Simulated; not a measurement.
# Single-point calculation of Si₃₂C₃₃ (charge +1) (part 2 of 2)

Continued. System: Si₃₂C₃₃ (defect cell, 65 atoms in the cell, total charge +1). Method: DFT, r2SCAN, PAW, plane waves; cutoff 500 eV, 1×1×1 k-mesh, Fermi–Dirac smearing of 0.01 eV.

Output, continued
```
--- Forces (eV/Å), atoms counted from 1 ---
  atom   1  Si     0.00571035    -0.00222093    -0.00179901
  atom   2  Si    -0.00846868    -0.01260359     0.09402343
  atom   3  Si    -0.00710393     0.09764301    -0.00817163
  atom   4  Si     0.02905957    -0.00561543    -0.00915994
  atom   5  Si     0.03802189     0.02010620     0.02255163
  atom   6  Si     0.00240079     0.00611277     0.01288707
  atom   7  Si     0.00300257     0.01689004     0.00828917
  atom   8  Si     0.07908497     0.17887317     0.17753647
  atom   9  Si    -0.00095837     0.01495212    -0.00091749
  atom  10  Si    -0.00338532     0.01824669     0.07621903
  atom  11  Si    -0.02238989    -0.05185304     0.01144443
  atom  12  Si    -0.02449639     0.01014291    -0.01483251
  atom  13  Si    -0.01321236    -0.01244810     0.02454335
  atom  14  Si     0.00179490    -0.00509522     0.01371197
  atom  15  Si     0.01652901    -0.01680743     0.01648762
  atom  16  Si    -0.04477943    -0.14910227     0.16531952
  atom  17  Si    -0.00015037    -0.00326642     0.01449423
  atom  18  Si    -0.02321777     0.00862162    -0.05152253
  atom  19  Si    -0.00491864     0.07927779     0.01817944
  atom  20  Si    -0.02438960    -0.01143356     0.01174469
  atom  21  Si    -0.01097101     0.02287555    -0.01263536
  atom  22  Si     0.01686974     0.01545687    -0.01182256
  atom  23  Si     0.00238355     0.01641482    -0.00637475
  atom  24  Si    -0.04777292     0.16283423    -0.14460959
  atom  25  Si    -0.00192697     0.01367051     0.01134716
  atom  26  Si     0.02126122     0.00082854    -0.04491139
  atom  27  Si     0.02050165    -0.04496736     0.00215304
  atom  28  Si     0.02084778     0.01829752     0.02215545
  atom  29  Si     0.02328093    -0.00809409    -0.00703335
  atom  30  Si    -0.00529748     0.00035859    -0.01625417
  atom  31  Si    -0.00505188    -0.01822188    -0.00053950
  atom  32  Si     0.03521398    -0.19656507    -0.19735439
  atom  33  C     -0.00012880    -0.00526676    -0.00729284
  atom  34  C     -0.00126627    -0.00779845    -0.03227110
  atom  35  C     -0.00076764    -0.03357014    -0.00427837
  atom  36  C      0.00069190    -0.00515404    -0.00189105
  atom  37  C     -0.01050339    -0.00334056    -0.00184559
  atom  38  C     -0.00544403     0.00182157    -0.00413212
  atom  39  C     -0.00596388    -0.00514103     0.00245728
  atom  40  C      0.06974790     0.10756023     0.11367806
  atom  41  C     -0.01106883    -0.01346557    -0.00201751
  atom  42  C      0.00963820    -0.00518806    -0.09868514
  atom  43  C     -0.01108888     0.00526190    -0.00925796
  atom  44  C     -0.00930443     0.00857860     0.08321610
  atom  45  C      0.00849896    -0.01830209    -0.00425536
  atom  46  C     -0.00118413     0.00019639     0.06579689
  atom  47  C      0.00620360     0.00583556     0.00304924
  atom  48  C     -0.00838288     0.01330310    -0.09548869
  atom  49  C     -0.01035876    -0.00298811    -0.01303912
  atom  50  C     -0.01165874    -0.00944070     0.00389258
  atom  51  C      0.00399884    -0.10002257    -0.01161971
  atom  52  C     -0.00566879     0.07908640     0.00461027
  atom  53  C      0.00731866    -0.00205287    -0.01686033
  atom  54  C      0.00687249     0.00507279     0.00591212
  atom  55  C      0.00345600     0.06331369    -0.00501000
  atom  56  C     -0.00539687    -0.09437403     0.01472335
  atom  57  C     -0.00953547    -0.01034530    -0.00774689
  atom  58  C      0.00829948    -0.01027731     0.00104010
  atom  59  C      0.01012203     0.00091215    -0.00831463
  atom  60  C     -0.01227501    -0.00221254    -0.00016365
  atom  61  C     -0.05111383    -0.01328623    -0.01429901
  atom  62  C      0.02709250    -0.01203456     0.00113159
  atom  63  C      0.02305148     0.00848685    -0.01689148
  atom  64  C     -0.04098930     0.01800925     0.01468275
  atom  65  C     -0.04027706    -0.12658950    -0.13404319
  max |Σ_I F_I| component: 1.03e-4 eV/Å
--- Charged-cell corrections in eV (Makov–Payne, q = +1.000 e, ε = 9.700) ---
  F (periodic)     = -28778.649503  (uncorrected; the corrections below are reported, never added to it)
  E_corr1          = +0.241686  (monopole, q²α_M/2εL)
  F Makov-Payne    = -28778.407816  (F + E_corr1; no measured alignment; for a localised charge, not one spread in a band: unchecked)
--- Band table (eV) ---
  k-point 0 ↑: bands = ["-7.3893", "-6.2675", "-5.6386", "-5.6365", "-5.2800", "-4.8515", "-4.8505", "-4.6157", "-4.1596", "-4.0689", "-4.0602", "-3.7952", "-3.4587", "-3.4366", "-3.4073", "-3.3813", "-3.3667", "-3.1220", "-3.0543", "-3.0245", "-2.6957", "-2.4332", "-2.4313", "-2.3018", "-2.1396", "-2.1002", "-1.9327", "-1.8913", "-1.8625", "-1.8590", "-1.8453", "-1.8382", "-0.0181", "0.8975", "1.0331", "1.1687", "1.5416", "1.6285", "1.7058", "1.8116",
      "1.8347", "2.0083", "2.0341", "2.0474", "2.0837", "2.0974", "2.1091", "2.1343", "2.3835", "2.5044", "2.5662", "2.6396", "2.6450", "2.7019", "3.5651", "3.5886", "3.8414", "3.8748", "4.0690", "4.0792", "4.1282", "4.1455", "4.1848", "4.2139", "4.2744", "4.2988", "4.5206", "4.5305", "4.5857", "4.9161", "5.0412", "5.2407", "5.2512", "5.4328", "5.4630", "5.6837", "5.6885", "5.7179", "5.7577", "5.8334",
      "5.8384", "5.8619", "5.8924", "5.9166", "5.9495", "5.9755", "6.0040", "6.2753", "6.3089", "6.3818", "6.4112", "6.4600", "6.4879", "6.6932", "6.8305", "6.8511", "6.9256", "6.9737", "7.0168", "7.0816", "7.2363", "7.2396", "7.3639", "7.3844", "7.3885", "7.4250", "7.4277", "7.4487", "7.4971", "7.5185", "7.5288", "7.7828", "7.7848", "7.8513", "7.9512", "8.0158", "8.0591", "8.1571", "8.1629", "8.3763",
      "8.4298", "8.4337", "8.4625", "8.5810", "8.7874", "8.8378", "8.8545", "9.1856", "9.2092", "10.7188", "11.4020", "11.8676", "12.2903", "12.4603", "13.3216", "13.5439", "13.5778", "13.9801", "14.0696", "14.1760", "14.2694", "14.3714", "14.4066", "14.4237", "14.4991", "14.6207", "15.0324", "15.1756", "15.2136", "15.2924", "15.3334", "15.3391", "15.3619", "15.3657", "15.4485", "15.5134", "15.5209", "15.6743", "15.6959", "15.7736",
      "15.8845", "16.0617", "16.2419", "16.3939", "16.4805", "16.5163", "16.7704", "16.8359", "17.0699", "17.2330", "17.2704", "17.3374", "17.4160", "17.4421", "17.5144", "17.5160", "17.5872", "17.6276", "17.6509", "17.6753", "17.7253", "17.7311", "17.7397", "17.7794", "17.9099", "17.9200", "17.9775", "18.0314", "18.0477", "18.0810", "18.0844", "18.1653", "18.2096", "18.2436", "18.2492", "18.2860"]
  k-point 0 ↓: bands = ["-7.0586", "-6.2179", "-5.6278", "-5.6257", "-5.2456", "-4.8420", "-4.8389", "-4.5782", "-4.1424", "-4.0592", "-4.0483", "-3.7759", "-3.4467", "-3.4212", "-3.4002", "-3.3746", "-3.3591", "-3.1151", "-3.0461", "-3.0180", "-2.6747", "-2.4243", "-2.4188", "-2.2796", "-2.1254", "-2.0899", "-1.9258", "-1.8828", "-1.8570", "-1.8526", "-1.8401", "-1.8331", "0.2921", "0.9320", "1.0554", "1.2838", "1.6225", "1.6589", "1.7461", "1.8423",
      "1.8546", "2.0306", "2.0407", "2.0607", "2.0880", "2.1041", "2.1141", "2.1416", "2.4098", "2.5468", "2.5806", "2.6487", "2.6543", "2.7086", "3.6224", "3.6575", "3.8750", "3.9753", "4.0765", "4.0877", "4.1354", "4.1560", "4.2185", "4.2458", "4.3043", "4.3069", "4.5395", "4.5402", "4.6141", "4.9678", "5.0917", "5.2627", "5.2989", "5.4630", "5.5015", "5.6951", "5.7118", "5.7267", "5.7896", "5.8432",
      "5.8448", "5.8785", "5.9033", "5.9492", "5.9596", "5.9835", "6.0156", "6.2843", "6.3201", "6.4026", "6.4191", "6.4716", "6.5480", "6.7440", "6.8655", "6.9118", "6.9753", "6.9786", "7.0297", "7.1101", "7.2436", "7.2518", "7.3821", "7.3921", "7.3995", "7.4323", "7.4400", "7.4580", "7.5038", "7.5274", "7.5438", "7.7947", "7.7977", "7.8754", "7.9598", "8.0543", "8.0714", "8.1611", "8.2000", "8.3861",
      "8.4362", "8.4391", "8.4720", "8.6429", "8.7979", "8.8423", "8.8765", "9.1945", "9.2200", "11.4423", "11.8752", "12.1502", "12.3015", "12.6748", "13.3448", "13.5597", "13.6180", "14.0345", "14.0790", "14.1998", "14.2779", "14.3796", "14.4234", "14.4711", "14.5065", "14.6497", "15.0488", "15.1928", "15.2213", "15.3041", "15.3447", "15.3459", "15.3683", "15.3837", "15.4655", "15.5271", "15.5379", "15.6894", "15.7158", "15.7865",
      "15.8942", "16.0982", "16.2601", "16.4007", "16.4969", "16.5377", "16.7963", "16.8499", "17.1056", "17.2677", "17.2765", "17.3490", "17.4343", "17.4500", "17.5208", "17.5335", "17.6022", "17.6443", "17.6604", "17.6822", "17.7367", "17.7408", "17.7501", "17.7869", "17.9320", "17.9344", "17.9931", "18.0501", "18.0510", "18.0923", "18.1108", "18.1753", "18.2157", "18.2530", "18.2679", "18.3073"]
--- Löwdin populations: 65 sites ---
  site symbol       q [e]    m [muB]
     0     Si      2.8848     0.0009
     1     Si      2.8759     0.0064
     2     Si      2.8763     0.0063
     3     Si      2.8767     0.0017
     4     Si      2.8903     0.0054
     5     Si      2.8820     0.0023
     6     Si      2.8822     0.0024
     7     Si      2.8489     0.0394
     8     Si      2.8840     0.0008
     9     Si      2.8731    -0.0003
    10     Si      2.8766     0.0061
    11     Si      2.8732     0.0006
    12     Si      2.8895    -0.0001
    13     Si      2.8780    -0.0002
    14     Si      2.8796    -0.0008
    15     Si      2.8379    -0.0158
    16     Si      2.8841     0.0008
    17     Si      2.8765     0.0067
    18     Si      2.8736    -0.0005
    19     Si      2.8732     0.0006
    20     Si      2.8894    -0.0001
    21     Si      2.8795    -0.0009
    22     Si      2.8782    -0.0002
    23     Si      2.8383    -0.0149
    24     Si      2.8853     0.0002
    25     Si      2.8793     0.0103
    26     Si      2.8795     0.0098
    27     Si      2.8740     0.0011
    28     Si      2.8886    -0.0005
    29     Si      2.8829     0.0010
    30     Si      2.8831     0.0010
    31     Si      2.8470     0.0264
    32      C      5.0166     0.0006
    33      C      5.0322     0.0098
    34      C      5.0315     0.0088
    35      C      5.0114    -0.0006
    36      C      5.0122     0.0009
    37      C      5.0168     0.0000
    38      C      5.0167     0.0001
    39      C      4.3164     0.0262
    40      C      5.0151    -0.0001
    41      C      5.0068     0.0114
    42      C      5.0152    -0.0003
    43      C      5.0149     0.0050
    44      C      5.0150    -0.0005
    45      C      5.0137     0.0177
    46      C      5.0142    -0.0005
    47      C      5.0031     0.0212
    48      C      5.0152    -0.0002
    49      C      5.0154    -0.0002
    50      C      5.0059     0.0094
    51      C      5.0143     0.0038
    52      C      5.0152    -0.0005
    53      C      5.0143    -0.0005
    54      C      5.0131     0.0169
    55      C      5.0022     0.0196
    56      C      5.0163    -0.0001
    57      C      5.0180    -0.0000
    58      C      5.0180    -0.0001
    59      C      5.0186     0.0023
    60      C      5.0130    -0.0002
    61      C      5.0113     0.0007
    62      C      5.0113     0.0007
    63      C      5.0058     0.0068
    64      C      4.5278     0.7015
  spilling = 0.010391 (of n_electrons = 259.000000)
```

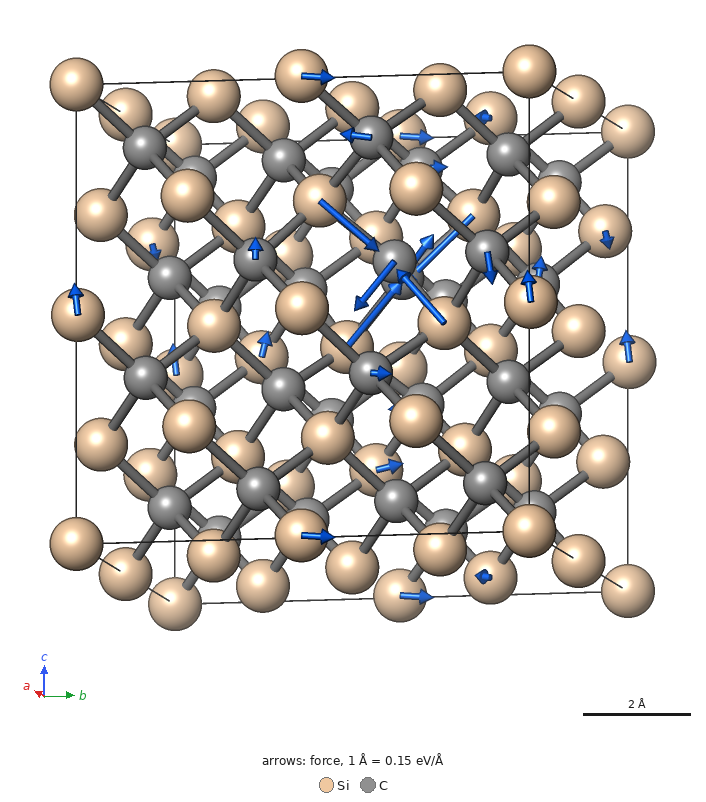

Forces on the atoms as blue arrows (ball-and-stick view of the cell of the calculation, seen at an oblique angle); the smallest are left out. The largest act on Si32 (0.28 eV/Å); Si8 (0.26 eV/Å); Si16 (0.23 eV/Å); Si24 (0.22 eV/Å), among others. Atoms are counted from 1 in the order of the input and aren't labelled in the picture. 

Summary

| quantity | value |
| --- | --- |
| outcome | converged |
| electrons treated | 259 |
| free energy | −28778.6495 eV |
| Fermi energy | 11.060 eV |
| net moment of the cell | 1.00 μB |
| largest force (length of the vector) | 0.281 eV/Å |
| hardware | 7 threads of Arm Neoverse-V2, shared host |
| wall time | 47 s (CPU time 5.1 min) |
| peak memory | 2.9 GiB |

Notes

Warnings of the run: no lower state was ruled out. The k-point mesh may be coarse for a cell of this size, so the results may not be converged.
